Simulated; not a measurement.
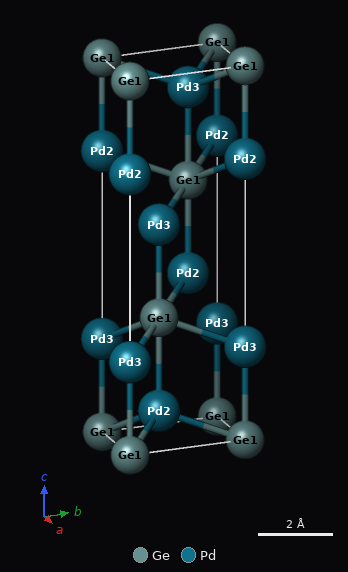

Crystalline GePd$_{2}$ (built on the cadmium chloride_166 type), before the relaxation. A ball-and-stick model of the conventional cell (3 times the calculation's cell), seen slightly off an axis. Lengths and directions refer to the drawn axes.

Case: cadmium chloride type (R-3m, No. 166).

Level of theory: DFT PBE, scalar-relativistic, plane waves, PAW.

The input:
```yaml
crystal:
  lattice:
    - [2.0653272996, 1.1924172724, 3.4367449351]
    - [-2.0653272996, 1.1924172724, 3.4367449351]
    - [0.0, -2.3848345448, 3.4367449351]
  atoms:
    - { symbol: Ge, position: [0.0, 0.0, 0.0] }
    - { symbol: Pd, position: [0.7511615818, 0.7511615818, 0.7511615818] }
    - { symbol: Pd, position: [0.2488384182, 0.2488384182, 0.2488384182] }
basis:
  ecutwfc: 420
kpoints:
  mp_grid: { grid: [12, 12, 12] }
hamiltonian:
  xc: pbe
scf:
  occupations: { method: gaussian, width: 0.1 }
output:
  forces: true
  stress: true
  eigenvalues: true
  write_density: true
  write_potential: true
  elf: true
  volumetric_format: npy
relax:
  adjacent_minimum: "off"
  f_tol: 0.01
  max_steps: 80
  cell: { stress_tol: 0.05 }
```

Launched with:
```bash
dft run input.yaml --threads 1 --pin off --max-ram 2560MiB --backend cpu --events-out ev --progress --plain --runs-dir out
```

Q: What does the optimiser find from here?

A: The largest moves relative to the cell, 0.012 Å, are those of Pd2 and Pd3. Pd2 goes along −c. Ge stays in place. The drawn cell changes as follows: a = b 4.131 → 4.154 Å (+0.6 %), c 10.310 → 10.174 Å (−1.3 %); the volume changes by −0.2 %. Some distances before and after: Ge1–Pd2 2.566 → 2.544 Å, Ge1–Pd2 (another image) 2.539 → 2.544 Å. The space group (tolerance 0.01 Å) goes from R-3m (No. 166) to Fm-3m (No. 225). After 3 accepted moves (4 points after the start) the energy has fallen by 0.9 meV per atom. The largest force component goes from 0.011 to 0.00035 eV/Å. Pressure: −0.26 GPa at the start and −0.01 GPa at the end. At 1 point the geometry stayed and the basis and grid were re-selected for the new cell (energy shift of less than 0.05 meV per atom at most each time). Cost: 88 s on 1 thread of Arm Neoverse V1 (shared host), peak memory 0.5 GiB.

History of the run:

```csv
step,"E − E(0), meV/atom","largest force component, eV/Å","pressure, GPa","volume, Å³/atom",note
0,0.00,0.0110,-0.26,16.928,
1,-0.74,0.0292,0.06,16.887,
2,-0.93,0.0167,-0.16,16.913,
3,-0.96,0.0002,-0.01,16.894,
4,-0.94,0.0003,-0.01,16.894,"same geometry, new basis"
```

The structure at the end:

```
CELL_PARAMETERS angstrom
2.07704 1.19918 3.39143
-2.07704 1.19918 3.39143
0.00000 -2.39836 3.39143
ATOMIC_POSITIONS crystal
Ge 0.00000 0.00000 0.00000
Pd 0.75000 0.75000 0.75000
Pd 0.25000 0.25000 0.25000
```

After the run, drawn alike:

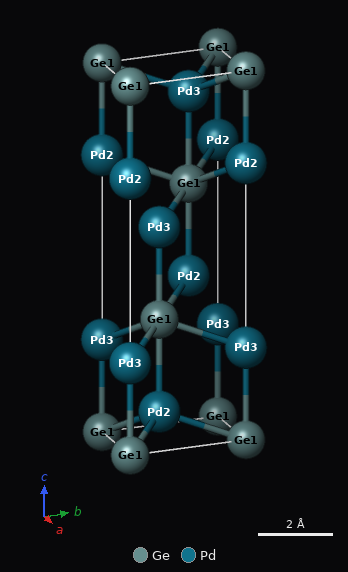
